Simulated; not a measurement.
**HfSi2: single-point calculation**

The run: single-point calculation of HfSi2 (slab, 24 atoms in the cell). Method and program: DFT PBE, spin-orbit coupling, plane waves, PAW.

The run did not end well. It belongs to a series of runs on one base structure; here: bands of the relaxed slab with spin-orbit coupling. Figures and captions count atoms from 1; the log counts them from 0 in places.

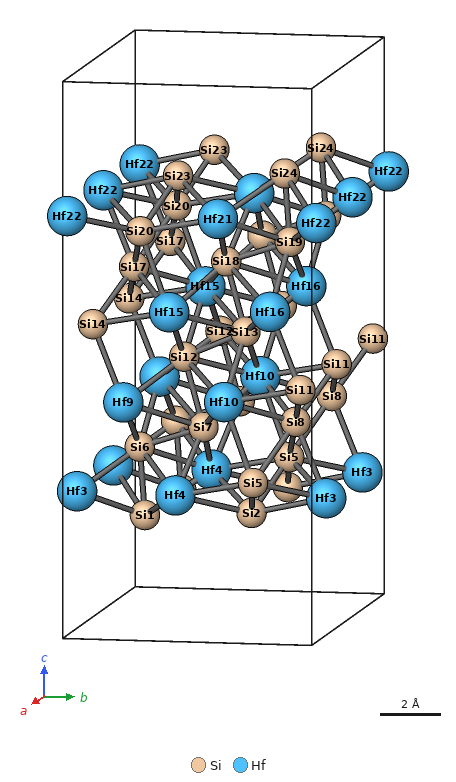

Fig. 1: The structure as given in the input (ball-and-stick view of the 2 × 1 repeat of the cell, with the vacuum cut short, seen slightly off an axis; atoms are numbered from 1 in the order of the input). An atom can appear more than once, as a periodic image.

Input
```yaml
crystal:
  lattice:
    - [3.6826381087, 0.0, 0.0]
    - [-1.8413190543, 8.1625312873, 0.0]
    - [0.0, 0.0, 27.1574859673]
  atoms:
    - { symbol: Si, position: [0.099682581, 0.1996338619, 0.2756809572] }
    - { symbol: Si, position: [0.3307737867, 0.6615339297, 0.2900055561] }
    - { symbol: Hf, position: [0.4922002871, 0.9845966133, 0.3167988322] }
    - { symbol: Hf, position: [0.7052126834, 0.4104109442, 0.3222681878] }
    - { symbol: Si, position: [0.8730877, 0.7459626295, 0.3464830376] }
    - { symbol: Si, position: [0.0887787356, 0.1775213537, 0.3618798412] }
    - { symbol: Si, position: [0.2265874816, 0.4529976136, 0.3936107705] }
    - { symbol: Si, position: [0.4262989201, 0.852145252, 0.4103909898] }
    - { symbol: Hf, position: [0.5922879543, 0.1846800743, 0.4345689384] }
    - { symbol: Hf, position: [0.810796776, 0.6213723236, 0.4460052647] }
    - { symbol: Si, position: [0.9758207604, 0.951647765, 0.4694759943] }
    - { symbol: Si, position: [0.1848984525, 0.369864489, 0.4808516359] }
    - { symbol: Si, position: [0.3174809672, 0.6348945179, 0.5191483635] }
    - { symbol: Si, position: [0.526558764, 0.0531112739, 0.5305240072] }
    - { symbol: Hf, position: [0.691582762, 0.3833867079, 0.5539947327] }
    - { symbol: Hf, position: [0.9100915299, 0.8200789514, 0.565431056] }
    - { symbol: Si, position: [0.076080527, 0.1526137634, 0.5896090123] }
    - { symbol: Si, position: [0.2757919729, 0.5517613962, 0.6063892281] }
    - { symbol: Si, position: [0.4136008196, 0.8272376732, 0.6381201618] }
    - { symbol: Si, position: [0.6292917306, 0.2587964045, 0.6535169657] }
    - { symbol: Hf, position: [0.79716683, 0.5943481178, 0.6777318109] }
    - { symbol: Hf, position: [0.0101792192, 0.0201624262, 0.68320117] }
    - { symbol: Si, position: [0.1716059714, 0.3432251202, 0.7099944457] }
    - { symbol: Si, position: [0.4026969677, 0.805125158, 0.7243190403] }
basis:
  ecutwfc: 420
kpoints:
  mp_grid: { grid: [10, 5, 1] }
  band_path:
    path: [[0.5, 0, 0], [0, 0, 0], [0, 0.5, 0], [0.5, 0.5, 0], [0, 0, 0]]
    npoints: 12
hamiltonian:
  xc: pbe
scf:
  occupations: { method: gaussian, width: 0.1 }
  n_extra_bands: 108
output:
  forces: true
  eigenvalues: true
  populations: true
  fatbands: true
magnetization:
  noncollinear: true
  spin_orbit: true
efield:
  axis: 3
  dipole_correction: true
  ramp_width: 0.04
```

Machine: 8 threads of Arm Neoverse V1, 24 GiB of memory available, shared host.

Launch command:
```bash
dft run input.yaml --threads 8 --pin off --max-ram 15360MiB --backend cpu --events-out ev --progress --plain --runs-dir out
```

The program's output
```
scf.n_extra_bands = 108 over 272 filled bands (N_el = 272.0): the run solves 380 bands
Engine: dft, aarch64-unknown-linux-gnu
Pseudopotentials: kind: paw_fr
Pseudopotential: Si, paw_fr, valence charge 4, recommended cutoff 420 eV (normal), Si.paw#standard-fr
Pseudopotential: Hf, paw_fr, valence charge 26, recommended cutoff 420 eV (normal), Hf.paw#standard-fr
Functional definition: PBE
  parameter kappa = 0.804
  parameter beta = 0.06672455060314922
  exchange = pbe_x(kappa = kappa, mu = beta*pi^2/3)
  correlation = pbe_c(beta = beta)
non-collinear run that drives no moment, with spin-orbit: no starting moment large enough to seed its density (crystal.atoms[].spin), no starting occupations that ask for one, no magnetisation constraint and no magnetic field, so the semilocal B_xc is pinned to zero
Crystal: 24 atoms, lattice volume = 816.344 Å³
Basis set: ecut = 420 eV, 15907 PW (Γ), exchange–correlation on 50×120×384 points (8 copies of the dense FFT grid, shifted against one another)
Bands: 380, of which v1, the nominal top of the filled ones, is band 272 counted from 1 (271 counted from 0)
Symmetry: 1 space group operations + 1 with time reversal
k-points: 26 of 50 (time reversal used)
Projection manifold: j_resolved (fully-relativistic pseudo-atomic orbitals)
Non-local potential: Si, projectors of the file, l = 0: 2, l = 1: 4, l = 2: 4
Non-local potential: Hf, projectors of the file, l = 0: 3, l = 1: 4, l = 2: 4, l = 3: 6
PAW form: soft (Blöchl's): semilocal exchange-correlation on the pseudo side does not see the compensation charge
PAW one-centre angular grid: Si, 110 points (default); XC on 64 Gauss nodes
PAW one-centre angular grid: Hf, 590 points (default); XC on 64 Gauss nodes
Initial density: superposition of atomic densities (neutral atoms: chi_scale 0, normalization atom)
Initial wavefunctions: pseudopotential atomic-orbital guess
Functional: x = pbe(κ = 0.804, μ = 0.2195149727645171), c = pbe(β = 0.06672455060314922)
SCF iter   1: F=—  HF=-136105.297679 eV  |F-HF|=—  |Δ(HF+E_count)|=         —  Δρ=2.76e-2  dr2=2.36e1  dr2_m=0.00e0 (ungated)  ethr=3.10e-3  |M|=0.00e0 ∫|m|=0.00e0 μB  |m|>n=0.0e0 m-floor=0.0e0 τ_xc=0.0e0  β_m=1.00  p=0.000 e·Å  D=5.83e-14 V/Å  ΔV_dip=-0.00 eV  dr2_dipole=7.58e-6  V_vac-E_F(+/−)=6.98/6.98 eV  ⟨swp⟩=8.1  Hψ=47883  notcnv=0  defer=1166
efield: sawtooth ramp at fractional position 0.9800 (placed from the atoms, in the widest stretch of the axis that holds none; the zero of the levels goes with the place), width 0.0400; the density the first Hamiltonian is built on has a dipole p = 0.000 e·Å; the dipole correction subtracts the counter field D = 5.83e-14 V/Å, which shifts the + side's vacuum level by -0.00 eV against the − side's; the planar-averaged density in the ramp window peaks in size at 2.5e-8 e/Å³
preconditioner: auto → LDOS  [metal: Δε(μ)=0.035 eV  Ē_g=11.682 eV  σ=0.100 eV  W_gap=0.19  n_scr=174 (ndim 8)  ℏωp=18.7 eV  f_vac=0.448  D(μ)=7.12/eV (n_scr^D=28)  β→1.0]
spin=Noncollinear: LDOS preconditioning applied to the charge; magnetization (m_x, m_y, m_z) channels mix plain (no charge-response kernel on spin).
SCF iter   2: F=—  HF=-136103.251729 eV  |F-HF|=—  |Δ(HF+E_count)|=    2.05e0  Δρ=1.84e-2  dr2=8.95e0  dr2_m=0.00e0 (ungated)  ethr=3.10e-3  |M|=0.00e0 ∫|m|=0.00e0 μB  |m|>n=0.0e0 m-floor=0.0e0 τ_xc=0.0e0  β_m=0.82  p=0.000 e·Å  D=6.18e-5 V/Å  ΔV_dip=-0.00 eV  dr2_dipole=5.28e-6  V_vac-E_F(+/−)=4.12/4.12 eV  ⟨swp⟩=3.1  Hψ=17919  notcnv=0  defer=2582
SCF iter   3: F=—  HF=-136101.630636 eV  |F-HF|=—  |Δ(HF+E_count)|=    1.62e0  Δρ=5.58e-3  dr2=5.21e-1  dr2_m=0.00e0 (ungated)  ethr=3.10e-3  |M|=0.00e0 ∫|m|=0.00e0 μB  |m|>n=0.0e0 m-floor=0.0e0 τ_xc=0.0e0  β_m=0.69  p=-0.000 e·Å  D=-4.34e-5 V/Å  ΔV_dip=0.00 eV  dr2_dipole=7.04e-7  V_vac-E_F(+/−)=5.02/5.02 eV  ⟨swp⟩=3.0  Hψ=15520  notcnv=0  defer=2546
SCF iter   4: F=—  HF=-136101.374381 eV  |F-HF|=—  |Δ(HF+E_count)|=   2.56e-1  Δρ=1.73e-3  dr2=5.83e-2  dr2_m=0.00e0 (ungated)  ethr=1.91e-4  |M|=0.00e0 ∫|m|=0.00e0 μB  |m|>n=0.0e0 m-floor=0.0e0 τ_xc=0.0e0  β_m=0.63  p=-0.000 e·Å  D=-2.01e-5 V/Å  ΔV_dip=0.00 eV  dr2_dipole=9.78e-9  V_vac-E_F(+/−)=4.90/4.90 eV  ⟨swp⟩=2.4  Hψ=16518  notcnv=0  defer=2558
SCF iter   5: F=—  HF=-136101.360440 eV  |F-HF|=—  |Δ(HF+E_count)|=   1.39e-2  Δρ=5.20e-4  dr2=3.82e-3  dr2_m=0.00e0 (ungated)  ethr=2.14e-5  |M|=0.00e0 ∫|m|=0.00e0 μB  |m|>n=0.0e0 m-floor=0.0e0 τ_xc=0.0e0  β_m=0.65  p=-0.000 e·Å  D=-1.26e-6 V/Å  ΔV_dip=0.00 eV  dr2_dipole=9.99e-9  V_vac-E_F(+/−)=4.77/4.77 eV  ⟨swp⟩=3.6  Hψ=20428  notcnv=0  defer=2558
SCF iter   6: F=—  HF=-136101.361453 eV  |F-HF|=—  |Δ(HF+E_count)|=   1.01e-3  Δρ=1.97e-4  dr2=6.48e-4  dr2_m=0.00e0 (ungated)  ethr=1.40e-6  |M|=0.00e0 ∫|m|=0.00e0 μB  |m|>n=0.0e0 m-floor=0.0e0 τ_xc=0.0e0  β_m=0.65  p=-0.000 e·Å  D=-4.31e-8 V/Å  ΔV_dip=0.00 eV  dr2_dipole=1.60e-9  V_vac-E_F(+/−)=4.75/4.75 eV  ⟨swp⟩=2.1  Hψ=14036  notcnv=0  defer=2558
SCF iter   7: F=—  HF=-136101.361649 eV  |F-HF|=—  |Δ(HF+E_count)|=   1.96e-4  Δρ=6.75e-5  dr2=7.63e-5  dr2_m=0.00e0 (ungated)  ethr=2.38e-7  |M|=0.00e0 ∫|m|=0.00e0 μB  |m|>n=0.0e0 m-floor=0.0e0 τ_xc=0.0e0  β_m=0.70  p=-0.000 e·Å  D=-1.28e-6 V/Å  ΔV_dip=0.00 eV  dr2_dipole=2.08e-10  V_vac-E_F(+/−)=4.74/4.74 eV  ⟨swp⟩=2.2  Hψ=14044  notcnv=0  defer=2558
SCF iter   8: F=—  HF=-136101.361482 eV  |F-HF|=—  |Δ(HF+E_count)|=   1.67e-4  Δρ=3.03e-5  dr2=2.95e-5  dr2_m=0.00e0 (ungated)  ethr=2.81e-8  |M|=0.00e0 ∫|m|=0.00e0 μB  |m|>n=0.0e0 m-floor=0.0e0 τ_xc=0.0e0  β_m=0.63  p=0.000 e·Å  D=4.07e-7 V/Å  ΔV_dip=-0.00 eV  dr2_dipole=2.79e-11  V_vac-E_F(+/−)=4.74/4.74 eV  ⟨swp⟩=2.2  Hψ=16076  notcnv=0  defer=2558
SCF iter   9: F=—  HF=-136101.361484 eV  |F-HF|=—  |Δ(HF+E_count)|=   1.62e-6  Δρ=9.83e-6  dr2=1.35e-6  dr2_m=0.00e0 (ungated)  ethr=1.08e-8  |M|=0.00e0 ∫|m|=0.00e0 μB  |m|>n=0.0e0 m-floor=0.0e0 τ_xc=0.0e0  β_m=0.64  p=0.000 e·Å  D=8.98e-8 V/Å  ΔV_dip=-0.00 eV  dr2_dipole=1.65e-11  V_vac-E_F(+/−)=4.74/4.74 eV  ⟨swp⟩=2.0  Hψ=13752  notcnv=0  defer=2558
SCF iter  10: F=—  HF=-136101.361485 eV  |F-HF|=—  |Δ(HF+E_count)|=   1.14e-6  Δρ=3.88e-6  dr2=2.50e-7  dr2_m=0.00e0 (ungated)  ethr=4.96e-10  |M|=0.00e0 ∫|m|=0.00e0 μB  |m|>n=0.0e0 m-floor=0.0e0 τ_xc=0.0e0  β_m=0.65  p=-0.000 e·Å  D=-8.96e-8 V/Å  ΔV_dip=0.00 eV  dr2_dipole=5.24e-12  V_vac-E_F(+/−)=4.74/4.74 eV  ⟨swp⟩=3.0  Hψ=17538  notcnv=0  defer=2558
SCF iter  11: F=-136101.361485 eV  HF=-136101.361485 eV  |F-HF|=4.59e-8  |Δ(HF+E_count)|=   2.20e-7  Δρ=1.61e-6  dr2=2.64e-8  dr2_m=0.00e0 (ungated)  ethr=3.68e-11  |M|=0.00e0 ∫|m|=0.00e0 μB  |m|>n=0.0e0 m-floor=0.0e0 τ_xc=0.0e0  p=0.000 e·Å  D=1.36e-8 V/Å  ΔV_dip=-0.00 eV  dr2_dipole=8.52e-13  V_vac-E_F(+/−)=4.74/4.74 eV  ⟨swp⟩=53.9  Hψ=79500  notcnv=0
SCF 1 converged in 11 iterations: F = -136101.361485 eV  dr2 = 2.64e-8
  greatest PAW one-centre occupation: 0.998 electrons in one spin orbital (limit 2), on the Hf atom at site 2 (counted from 0), in its partial waves of l = 0
```

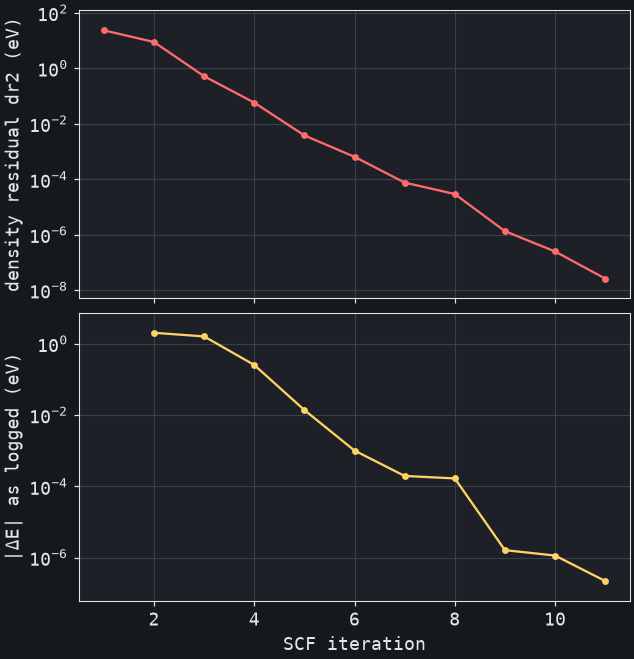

Fig. 2: Convergence of the self-consistent field: density residual dr2 and size of the energy change against the SCF iteration. The run ended after 11 iterations.

```
NSCF: frozen V_eff on 49 k-points
```

Outcome

- outcome: stopped at the time limit
- wall time: 38 min (CPU time 5 h)
- peak memory: 14 GiB

The run was cut off by its time limit, so the output is incomplete.
